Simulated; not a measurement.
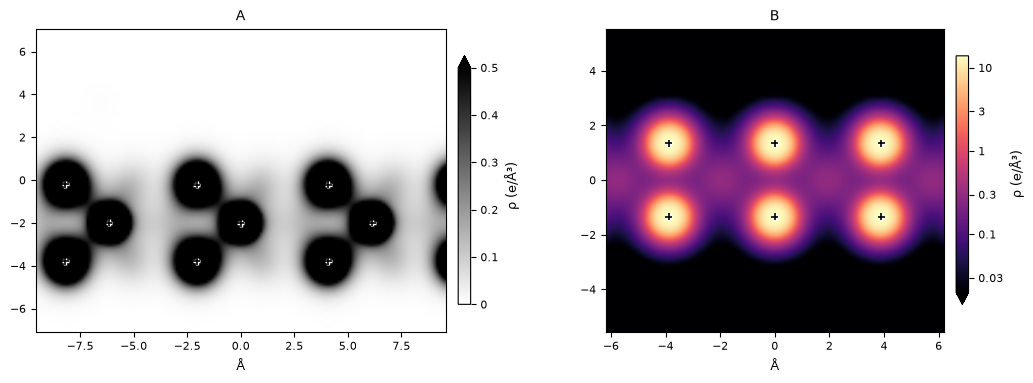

The valence charge density (pseudo) of 2 systems, each on a plane through atoms (crosses mark nuclei in the plane).

Level of theory: DFT PBE, scalar-relativistic, plane waves, PAW.

System 1: Pd (slab), the (010) plane of the calculation cell, a cut from vacuum to vacuum. 

```yaml
crystal:
  lattice:
    - [11.67000, 0.00000, 0.00000]
    - [0.00000, 5.50129, 0.00000]
    - [0.00000, 0.00000, 15.75065]
  atoms:
    - { symbol: Pd, position: [0.00000, 0.00000, 0.06349] }
    - { symbol: Pd, position: [0.33333, 0.00000, 0.06349] }
    - { symbol: Pd, position: [0.66667, 0.00000, 0.06349] }
    - { symbol: Pd, position: [0.00000, 0.50000, 0.06349] }
    - { symbol: Pd, position: [0.33333, 0.50000, 0.06349] }
    - { symbol: Pd, position: [0.66667, 0.50000, 0.06349] }
    - { symbol: Pd, position: [0.16667, 0.25000, 0.14916] }
    - { symbol: Pd, position: [0.50000, 0.25000, 0.14916] }
    - { symbol: Pd, position: [0.83333, 0.25000, 0.14916] }
    - { symbol: Pd, position: [0.16667, 0.75000, 0.14916] }
    - { symbol: Pd, position: [0.50000, 0.75000, 0.14916] }
    - { symbol: Pd, position: [0.83333, 0.75000, 0.14916] }
    - { symbol: Pd, position: [0.00000, 0.00000, 0.23479] }
    - { symbol: Pd, position: [0.33333, 0.00000, 0.23479] }
    - { symbol: Pd, position: [0.66667, 0.00000, 0.23479] }
    - { symbol: Pd, position: [0.00000, 0.50000, 0.23479] }
    - { symbol: Pd, position: [0.33333, 0.50000, 0.23479] }
    - { symbol: Pd, position: [0.66667, 0.50000, 0.23479] }
```

System 2: Te18Mo9H3N (slab), the (110) plane of the calculation cell, a cut from vacuum to vacuum. Computed without spin polarisation.

### Which map belongs to which system?

Panel A is system 2, Te18Mo9H3N: the plane holds Mo and Te. Te–Mo (2.73 Å): ρ is about 0.45 e/Å³ halfway. Panel B is system 1, Pd: the plane holds Pd. Pd–Pd (2.70 Å): ρ at the midpoint is about 0.32 e/Å³.

Timing: of two timed runs behind this (PBE relaxation; inputs of 18 to 31 atoms), the shorter took 12 s of wall time and the longer 71 s, on 4 threads of Intel Xeon 6975P-C (Granite Rapids). Launch command: `dft run input.yaml --threads 4 --pin off --max-ram 10240MiB --backend cpu --events-out ev --progress --plain --runs-dir out`. The hosts were shared, and the program was a development build.
